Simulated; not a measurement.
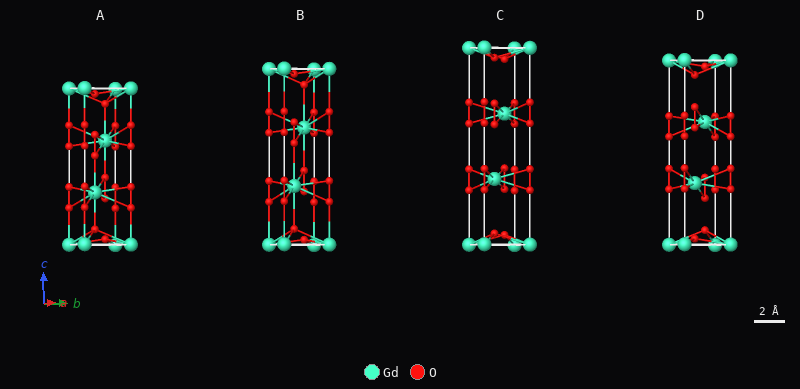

4 geometries from one relaxation of crystalline GdO4 (a generated structure, set up in R-3m) (coarse preliminary run), in shuffled order. The picture is a ball-and-stick view of the conventional cell (3 times the calculation's cell), seen from a free direction. Lengths and directions refer to the drawn axes.

Method: DFT PBE, scalar-relativistic, plane waves, PAW. Settings: plane-wave cutoff 420 eV; k-point mesh 6 × 6 × 6; occupations gaussian; smearing width 0.1 eV; collinear spin; cell and atoms relaxed; force threshold 0.04 eV/Å; at most 70 steps.

Put them in the order of the run, from the start to the converged end.

D, C, B, A. They are steps 0, 6, 9, 17, at +0.729 eV per cell of the calculation, +0.358 eV per cell of the calculation, +0.139 eV per cell of the calculation relative to the last. After 14 accepted moves (17 points after the start) the energy has fallen by 0.729 eV per cell of the calculation. Largest force component: 1.3 eV/Å at the start, 0.004 eV/Å at the end. Pressure: 0.43 GPa at the start and −0.08 GPa at the end. The line search rejected the trial step at point 12 of the run, counted from 0. At 2 points the geometry stayed and the basis and grid were re-selected for the new cell (energy shift of 12.1 meV per cell of the calculation at most each time). The largest moves relative to the cell, 0.68 Å, are those of O atoms. Gd stays in place. The volume changes by −14.4 %, with a = b 4.287 → 4.306 Å (+0.4 %), c 12.336 → 10.462 Å (−15.2 %). Among the contacts that change: Gd–O 3.718 → 2.468 Å, Gd–O 2.506 → 2.687 Å, Gd–O 2.663 → 2.515 Å, O–O 1.378 → 1.400 Å. New near contacts form: Gd–O (3.72 → 2.47 Å). Among the angles between lasting bonds that change: Gd–O–O 81.0° → 67.7°, Gd–O–O 68.3° → 81.3°, Gd–O–Gd 117.6° → 106.5°. The space group stays R-3m (No. 166).

Run time: the PBE cell relaxation behind this (5 atoms in its input) took 3.1 min on one thread of Arm Neoverse V1, with a peak memory of 0.42 GiB. The command was `dft run input.yaml --threads 1 --pin off --max-ram 2560MiB --backend cpu --events-out ev --progress --plain --runs-dir out`. The host was shared, and the program was a development build.
